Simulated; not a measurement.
**EuS₃: density, localisation and related maps**

Input file:

```
crystal:
  lattice:
    - [4.2762103392, 0.0, 0.0]
    - [0.0, 4.2762103392, 0.0]
    - [0.0, 0.0, 4.2762103392]
  atoms:
    - { symbol: Eu, position: [0.0, 0.0, 0.0], spin: 7.13 }
    - { symbol: S, position: [0.0, 0.5, 0.5] }
    - { symbol: S, position: [0.5, 0.0, 0.5] }
    - { symbol: S, position: [0.5, 0.5, 0.0] }
basis:
  ecutwfc: 420
kpoints:
  mp_grid: { grid: [12, 12, 12] }
hamiltonian:
  xc: pbe
scf:
  occupations: { method: gaussian, width: 0.1 }
output:
  forces: true
  stress: true
  eigenvalues: true
  populations: true
  write_density: true
  write_potential: true
  elf: true
  volumetric_format: npy
magnetization:
  spin_polarized: true
relax:
  adjacent_minimum: "off"
  f_tol: 0.01
  max_steps: 80
  cell: { stress_tol: 0.05 }
```

Command:

```sh
dft run input.yaml --threads 1 --pin off --max-ram 2560MiB --backend cpu --events-out ev --progress --plain --runs-dir out
```

Below, planes, directions and counts refer to the conventional cell (a = 4.27 Å, b = 4.27 Å, c = 4.27 Å, α = 90.00°, β = 90.00°, γ = 90.00°).

The fields are those of the relaxed geometry.

Space group Pm-3m; a structure generated by program, which may or may not match a known phase; no Hubbard U on the f states and no spin–orbit coupling; spin-polarised.

Computed with DFT PBE, scalar-relativistic, plane waves, PAW.

In a PAW calculation such maps are meaningful between the atoms, not at the nuclei.

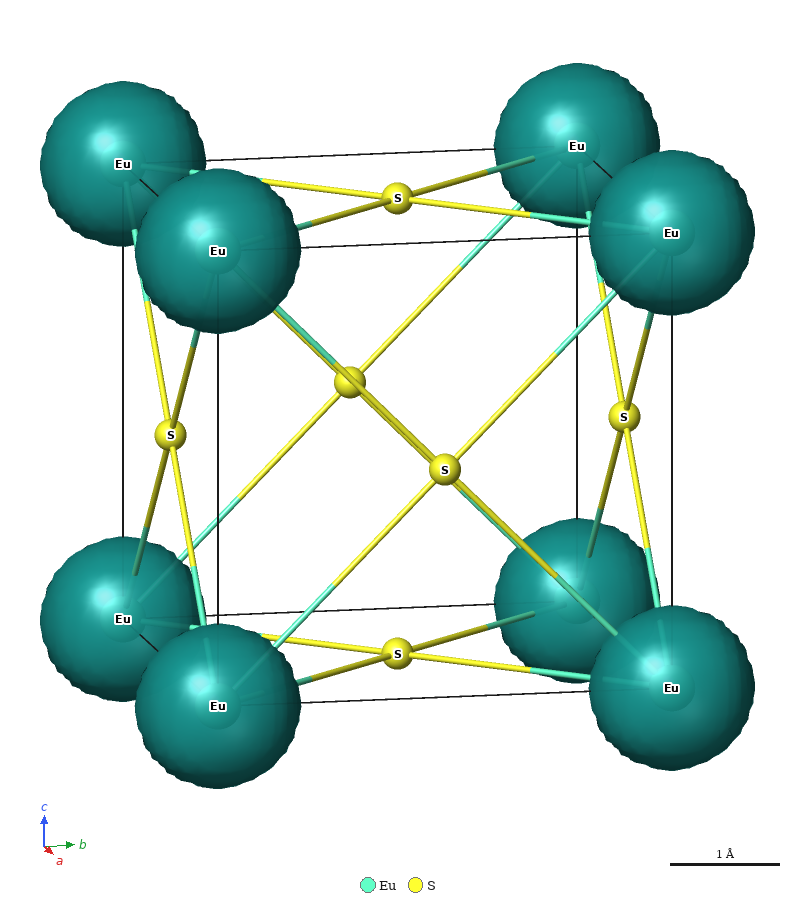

Figure 1. Isosurface of the magnetisation density (up minus down) at +0.6 e/Å³ (teal), seen slightly off an axis. Sticks mark near contacts.

Question: Where is the spin, and how is it ordered?

Answer: The largest spin moments sit on Eu: +6.5 μB in one cell of 4 atoms, with smaller moments on S (up to −0.11 μB): parallel main moments, as they must be, since the calculation's own cell holds one magnetic site. The cell of the calculation (4 atoms) carries 6.2 μB of net spin moment.

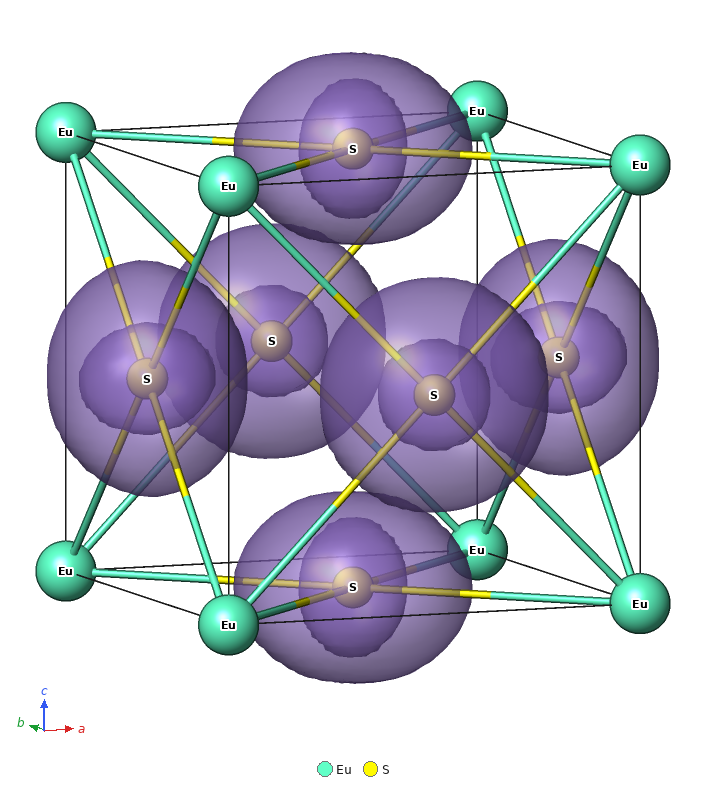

Figure 2. Isosurface of the ELF at 0.75 (purple), seen slightly off an axis. Only the valence region is drawn (cores and ρ < 0.01 e/Å³ removed). Sticks mark near contacts.

Question: Where are the electrons localised?

Answer: The surface consists of three regions wrapped around S (the valence shell of each), counted in one cell of 4 atoms. Regions shared between cells count once. Along the contacts the grid gives the following. Eu–S (3.02 Å): the ELF peaks at about 0.90 in the valence shell of S, 0.8 Å from its nucleus, and drops to about 0.10 between the two atoms: no localised pair shows between them.

Question: Metal or insulator at this level of theory?

Answer: It has no gap at the Fermi level in this calculation; for some compounds with open d or f shells that is a failure of the functional, or of the magnetic order tried, and not a property.

Timing: the PBE cell relaxation behind this (4 atoms in its input) took 83 s on one thread of Intel Xeon Platinum 8375C (Ice Lake), with a peak memory of 0.62 GiB. The host was shared with other jobs. The program was a development build.
